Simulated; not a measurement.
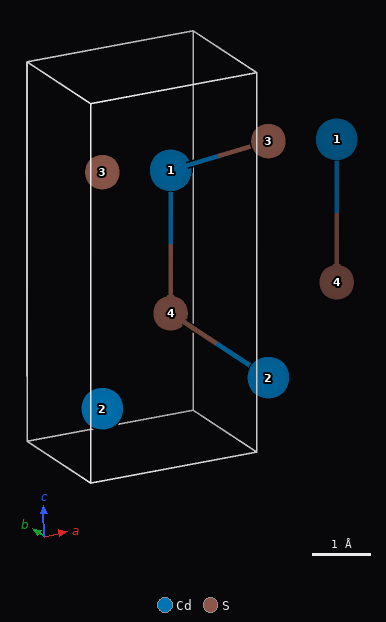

**Figure 1.** The starting structure (ball-and-stick view of the reduced cell, repeated 2 × 1 × 1, seen slightly off an axis; atoms are numbered from 1 in the order of the input).

# Geometry relaxation, with input and output: CdS

System: CdS (4 atoms in the cell).
Method: DFT PBE, scalar-relativistic, plane waves, PAW, no spin polarisation.

The structure was made by a generator, so it may or may not be a known phase. Figures and captions count atoms from 1; the log counts them from 0 in places.

The program's output:
```
Engine: dft, aarch64-unknown-linux-gnu
Pseudopotentials: kind: paw
Pseudopotential: Cd, paw, valence charge 20, recommended cutoff 420 eV (normal), Cd.paw
Pseudopotential: S, paw, valence charge 6, recommended cutoff 420 eV (normal), S.paw
Functional definition: PBE
  parameter kappa = 0.804
  parameter beta = 0.06672455060314922
  exchange = pbe_x(kappa = kappa, mu = beta*pi^2/3)
  correlation = pbe_c(beta = beta)
Crystal: 4 atoms, lattice volume = 101.019 Å³
Basis set: ecut = 420 eV, 1973 PW (Γ), exchange–correlation on 60×60×96 points (8 copies of the dense FFT grid, shifted against one another)
Bands: 32, of which v1, the nominal top of the filled ones, is band 26 counted from 1 (25 counted from 0)
Symmetry: 2 space group operations
Space group: Cm (ITA 8), of the structure as read, at distance tolerance 4.7e-5 Å
k-points: 78 of 256 (time reversal used)
Non-local potential: Cd, projectors of the file, l = 0: 3, l = 1: 2, l = 2: 2, l = 3: 1
Non-local potential: S, projectors of the file, l = 0: 2, l = 1: 2, l = 2: 2
PAW form: soft (Blöchl's): semilocal exchange-correlation on the pseudo side does not see the compensation charge
PAW one-centre angular grid: Cd, 590 points (default); XC on 64 Gauss nodes
PAW one-centre angular grid: S, 110 points (default); XC on 64 Gauss nodes
Initial density: superposition of atomic densities (neutral atoms: chi_scale 0, normalization atom), corrected by the library's trained network
Initial wavefunctions: pseudopotential atomic-orbital guess
Functional: x = pbe(κ = 0.804, μ = 0.2195149727645171), c = pbe(β = 0.06672455060314922)
SCF iter   1: F=—  HF=-18315.644085 eV  |F-HF|=—  |Δ(HF+E_count)|=         —  Δρ=6.13e-4  dr2=4.76e-4  ethr=1.77e-3  ⟨swp⟩=6.4  Hψ=10396  notcnv=0
preconditioner: auto → Resta (q_TF=auto, 2.442 Å⁻¹)  ε∞=4.6  [insulator: Δε(μ)=1.177 eV  Ē_g=11.606 eV  σ=0.020 eV  W_gap=1.00  n_scr=22 (ndim 8)  ℏωp=22.2 eV  f_vac=0.134  D(μ)=0.00/eV (n_scr^D=0)  ε∞_Penn≈4.6]
SCF iter   2: F=—  HF=-18315.645594 eV  |F-HF|=—  |Δ(HF+E_count)|=   1.51e-3  Δρ=3.15e-4  dr2=1.23e-4  ethr=9.16e-7  ⟨swp⟩=2.8  Hψ=5472  notcnv=0  defer=27
SCF iter   3: F=—  HF=-18315.645658 eV  |F-HF|=—  |Δ(HF+E_count)|=   6.38e-5  Δρ=1.09e-4  dr2=9.56e-6  ethr=2.36e-7  ⟨swp⟩=2.0  Hψ=3763  notcnv=0  defer=27
SCF iter   4: F=—  HF=-18315.645662 eV  |F-HF|=—  |Δ(HF+E_count)|=   3.70e-6  Δρ=4.63e-5  dr2=2.01e-6  ethr=1.84e-8  ⟨swp⟩=2.3  Hψ=3747  notcnv=0  defer=27
SCF iter   5: F=—  HF=-18315.645666 eV  |F-HF|=—  |Δ(HF+E_count)|=   3.85e-6  Δρ=9.84e-6  dr2=1.34e-7  ethr=3.86e-9  ⟨swp⟩=2.0  Hψ=3767  notcnv=0  defer=27
SCF iter   6: F=-18315.645666 eV  HF=-18315.645666 eV  |F-HF|=1.39e-8  |Δ(HF+E_count)|=   1.98e-7  Δρ=3.46e-6  dr2=1.79e-8  ethr=1.92e-10  ⟨swp⟩=7.1  Hψ=10716  notcnv=0
SCF 1 converged in 6 iterations: F = -18315.645666 eV  dr2 = 1.79e-8
  greatest PAW one-centre occupation: 1.000 electrons in one spin orbital (limit 2), on the Cd atom at site 1 (counted from 0), in its partial waves of l = 0
relax step   1: F+E_penalty+E_count = -18315.64566601 eV  Δ(F+E_penalty+E_count) = +0.000e0 eV  max|allowed force component| = 2.215e-3 eV/Å  Δτ_max = 0.0000 Å  P = +1.739 GPa  Ω = 101.019 Å³  fix = [volume]  reactions: volume +1.739 GPa  (6 SCF iters, dr2 threshold 1.00e-7 eV, accepted)
Initial density: handed on by an earlier stage of this run
Initial wavefunctions: pseudopotential atomic-orbital guess (no wavefunctions were taken with the density)
iter 1 solved again at ethr=1.15e-7 eV; its pass at ethr=3.10e-3 eV (dr2=5.98e-5 eV) is discarded
SCF iter   1: F=—  HF=-18315.645681 eV  |F-HF|=—  |Δ(HF+E_count)|=         —  Δρ=4.00e-6  dr2=2.13e-8  ethr=1.15e-7  ⟨swp⟩=3.0  Hψ=17004  notcnv=0
eigensolver tolerance schedule: the retry pair's looser diagonalisation over-reported the residual by 2809.80 of it (diagonalisation noise at 0.12 of the residual, at the tolerance the schedule requests for it); recorded, not acted on — ethr = c·dr2/N_el stays at c = 1.0e-1
preconditioner: auto → Resta (q_TF=auto, 2.442 Å⁻¹)  ε∞=4.7  [insulator: Δε(μ)=1.184 eV  Ē_g=11.599 eV  σ=0.020 eV  W_gap=1.00  n_scr=22 (ndim 8)  ℏωp=22.2 eV  f_vac=0.132  D(μ)=0.00/eV (n_scr^D=0)  ε∞_Penn≈4.7]
SCF iter   2: F=—  HF=-18315.645666 eV  |F-HF|=—  |Δ(HF+E_count)|=   1.52e-5  Δρ=2.17e-6  dr2=6.39e-9  ethr=4.09e-11  ⟨swp⟩=2.5  Hψ=4457  notcnv=0
SCF iter   3: F=—  HF=-18315.645666 eV  |F-HF|=—  |Δ(HF+E_count)|=   9.12e-9  Δρ=9.13e-7  dr2=1.55e-9  ethr=1.23e-11  ⟨swp⟩=2.0  Hψ=3192  notcnv=0
SCF iter   4: F=-18315.645666 eV  HF=-18315.645666 eV  |F-HF|=1.38e-10  |Δ(HF+E_count)|=   3.08e-9  Δρ=3.30e-7  dr2=7.70e-11  ethr=1.00e-12  ⟨swp⟩=3.0  Hψ=9101  notcnv=0
SCF 2 converged in 4 iterations: F = -18315.645666 eV  dr2 = 7.70e-11
relax step   2: F+E_penalty+E_count = -18315.64566602 eV  Δ(F+E_penalty+E_count) = -7.487e-9 eV  max|allowed force component| = 2.215e-3 eV/Å  Δτ_max = 0.0000 Å  P = +1.740 GPa  Ω = 101.019 Å³  fix = [volume]  reactions: volume +1.740 GPa  stress off target by 6.74e-3 GPa on what of the cell is left free  SCF on the basis re-selected at this cell (its energy is not comparable with the rows above)  (4 SCF iters)
```

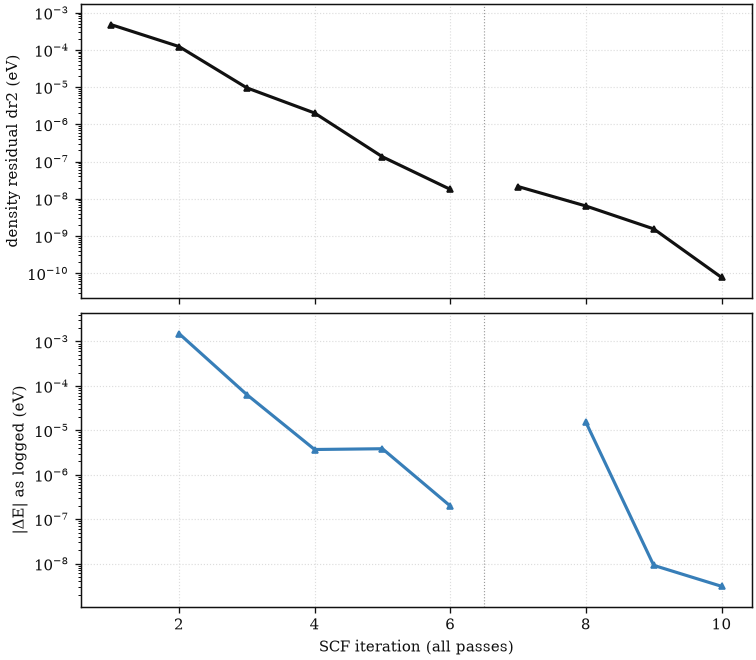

**Figure 2.** Convergence of the self-consistent field: density residual dr2 and size of the energy change against the SCF iteration. The dotted lines part the SCF passes of the relaxation: geometry steps, rejected trials and re-solves on a re-selected basis. The passes take 6 and 4 iterations.

```
basis re-selected at this cell: Δ(F+E_penalty+E_count) = -7.487e-9 eV, ΔP = +0.000 GPa vs the last step (what re-selecting the basis moved, of the pressure what is left beyond the Pulay correction that the steps carried, after the strain that the cell walked since its last selection, with what the two solves' SCF thresholds leave and, on support functions, any second-order correction that the steps lacked; it is no measure of the basis error at this ecutwfc). This SCF's stress stands 6.74e-3 GPa from its target on what of the cell is left free (relax.cell.stress_tol is 1.00e-1 GPa) and its largest allowed force component is 2.21e-3 eV/Å (relax.f_tol is 1.00e-2 eV/Å): within both
SCF converged after 4 iterations
Free energy (F): -18315.645666 eV
Harris-Foulkes:  -18315.645666 eV  (|F-HF|=1.38e-10)
Internal energy: -18315.645666 eV  (E = F + TS)
E sigma→0 (E₀):  -18315.645666 eV
Fermi energy:    7.250110 eV
--- Per-component energies (eV) ---
  E_band       = -1023.798627
  E_kinetic    = 1223.204852
  E_local      = -8087.472970  (includes V_loc(G=0)·N_el)
  E_nonlocal   = 124.369711
  E_hartree    = 3712.385169
  E_xc         = -547.545643
  E_vxc        = -617.891423  (∫ρ·V_xc dr)
  E_paw        = -9367.677364  (= ΣΔE_a)
  E_vpaw       = -1090.779183  (= ΣTr[D̂ρ^β])
  E_aug_tail   = 0.000032  (compensation charges beyond the density's cutoff)
  E_ewald      = -5372.909452
  E_smearing   = -0.000000  (= −TS)
  E_closure    = 0.000000  (closes the sum)
  Σ components = -18315.645666   (vs F -18315.645666, Δ=0.00e0)
--- Forces (eV/Å), atoms counted from 1 ---
  atom   1  Cd     0.00036759     0.00000000    -0.00219411
  atom   2  Cd    -0.00023676     0.00000000    -0.00218223
  atom   3  S     -0.00000142     0.00000000     0.00216399
  atom   4  S     -0.00012952     0.00000000     0.00221578
  max |Σ_I F_I| component: 3.43e-6 eV/Å
--- Stress (GPa, compression-positive) ---
        1.742168       0.000000       0.005471
        0.000000       1.737456       0.000000
        0.005471       0.000000       1.739093
  P = ⅓ Tr σ = 1.7396 GPa (17.396 kbar)
--- Band table (eV; the first three rows and the last of 78) ---
  k-point 0: bands = ["-94.6018", "-94.6018", "-55.6745", "-55.6744", "-55.6744", "-55.6743", "-55.6743", "-55.6739", "-5.6026", "-5.1853", "-0.9801", "-0.9745", "-0.9744", "-0.8935", "-0.8934", "-0.5750", "-0.5750", "-0.4876", "-0.4874", "-0.1568", "2.3866", "5.9240", "5.9247", "6.6151", "6.6577", "6.6582", "7.8420", "9.4354", "13.1243", "13.1273", "13.4196", "14.2051"]
  k-point 1: bands = ["-94.6018", "-94.6018", "-55.6745", "-55.6744", "-55.6744", "-55.6743", "-55.6743", "-55.6740", "-5.5401", "-5.2441", "-0.9658", "-0.9657", "-0.9343", "-0.9086", "-0.9085", "-0.5595", "-0.5594", "-0.4976", "-0.4975", "-0.4112", "2.9773", "5.6320", "6.0254", "6.0261", "6.5437", "6.5442", "8.7227", "9.5077", "12.9402", "13.1933", "13.1956", "13.6930"]
  k-point 2: bands = ["-94.6018", "-94.6018", "-55.6744", "-55.6744", "-55.6743", "-55.6743", "-55.6742", "-55.6742", "-5.3903", "-5.3903", "-0.9404", "-0.9403", "-0.9402", "-0.9402", "-0.7569", "-0.7569", "-0.5258", "-0.5258", "-0.5257", "-0.5257", "4.2322", "4.2322", "6.2782", "6.2783", "6.2789", "6.2789", "9.4828", "9.4828", "12.8058", "12.8059", "13.4670", "13.4680"]
  k-point 77: bands = ["-94.6018", "-94.6018", "-55.6749", "-55.6748", "-55.6745", "-55.6745", "-55.6741", "-55.6741", "-5.1196", "-5.1194", "-0.8514", "-0.8512", "-0.7725", "-0.7723", "-0.6006", "-0.6003", "-0.4892", "-0.4891", "-0.1456", "-0.1451", "2.6031", "2.6047", "5.3490", "5.3491", "5.3645", "5.3666", "10.1369", "10.1391", "12.0225", "12.0263", "14.5134", "14.5152"]
--- Relaxed structure (1 steps of the walk, 1 accepted, 1 SCFs on fresh bases) ---
  F+E_penalty+E_count = -18315.64566602 eV   max|allowed force component| = 2.215e-3 eV/Å   (the final SCF, on the basis selected at the relaxed cell)
  cell:  # Å, volume = 101.0185 Å³
    - [3.5973498868, -2.0773065365, 0.0145738268]
    - [3.5973498868, 2.0773065365, 0.0145738268]
    - [-0.0300729128, 0.0, 6.7589610447]
  atoms:
    - { symbol: Cd, position: [0.2194734571, 0.2194734571, 0.6743263351] }
    - { symbol: Cd, position: [0.8862648884999998, 0.8862648884999998, 0.17432636710000002] }
    - { symbol: S, position: [0.8861677027999999, 0.8861677027999999, 0.7977005194000001] }
    - { symbol: S, position: [0.2196590633, 0.2196590633, 0.2976998085] }
```

Trajectory as extended XYZ (Å, eV, eV/Å), 2 frames, from step=1 to step=2:
```
4
Lattice="3.5974 -2.0773 0.0146 3.5974 2.0773 0.0146 -0.0301 0.0000 6.7590" Properties=species:S:1:pos:R:3:forces:R:3 step=1 energy=-18315.64567 pressure_GPa=1.74
Cd    1.5588    0.0000    4.5641    0.0004   0.0000  -0.0022
Cd    6.3712    0.0000    1.2041   -0.0002   0.0000  -0.0022
S     6.3517    0.0000    5.4175    0.0000   0.0000   0.0022
S     1.5714    0.0000    2.0185   -0.0001   0.0000   0.0022
4
Lattice="3.5974 -2.0773 0.0146 3.5974 2.0773 0.0146 -0.0301 0.0000 6.7590" Properties=species:S:1:pos:R:3:forces:R:3 step=2 energy=-18315.64567 pressure_GPa=1.74
Cd    1.5588    0.0000    4.5641    0.0004   0.0000  -0.0022
Cd    6.3712    0.0000    1.2041   -0.0002   0.0000  -0.0022
S     6.3517    0.0000    5.4175    0.0000   0.0000   0.0022
S     1.5714    0.0000    2.0185   -0.0001   0.0000   0.0022
```

The run was set up as follows.

The input:
```yaml
crystal:
  lattice:
    - [3.5973498868, -2.0773065365, 0.0145738268]
    - [3.5973498868, 2.0773065365, 0.0145738268]
    - [-0.0300729128, 0.0, 6.7589610447]
  atoms:
    - { symbol: Cd, position: [0.2194734571, 0.2194734571, 0.6743263351] }
    - { symbol: Cd, position: [0.8862648885, 0.8862648885, 0.1743263671] }
    - { symbol: S, position: [0.8861677028, 0.8861677028, 0.7977005194] }
    - { symbol: S, position: [0.2196590633, 0.2196590633, 0.2976998085] }
basis:
  ecutwfc: 420
kpoints:
  mp_grid: { grid: [8, 8, 4] }
hamiltonian:
  xc: pbe
scf:
  occupations: { method: gaussian, width: 0.02 }
output:
  forces: true
  stress: true
  eigenvalues: true
relax:
  adjacent_minimum: "off"
  f_tol: 0.01
  max_steps: 30
  cell: { stress_tol: 0.1, fix: [volume] }
```

Launch command:
```bash
dft run input.yaml --threads 1 --pin off --max-ram 2560MiB --backend cpu --events-out ev --progress --plain --runs-dir out
```

Key numbers:

- outcome: converged
- space group (tolerance 0.01 Å): P6₃mc (186)
- electrons treated: 52
- free energy: −18315.6457 eV
- Fermi energy: 7.250 eV
- gap on the k-point mesh: 1.18 eV
- pressure: 1.74 GPa
- final volume: 101.02 Å³
- largest force (length of the vector) at the end: 0.002 eV/Å
- final cell: a = 4.154 Å, b = 4.154 Å, c = 6.759 Å, α = 90.02°, β = 90.02°, γ = 60.01°
- hardware: 1 thread of Arm Neoverse V1, 24 GiB of memory available, shared host
- wall time: 44 s
- peak memory: 0.45 GiB
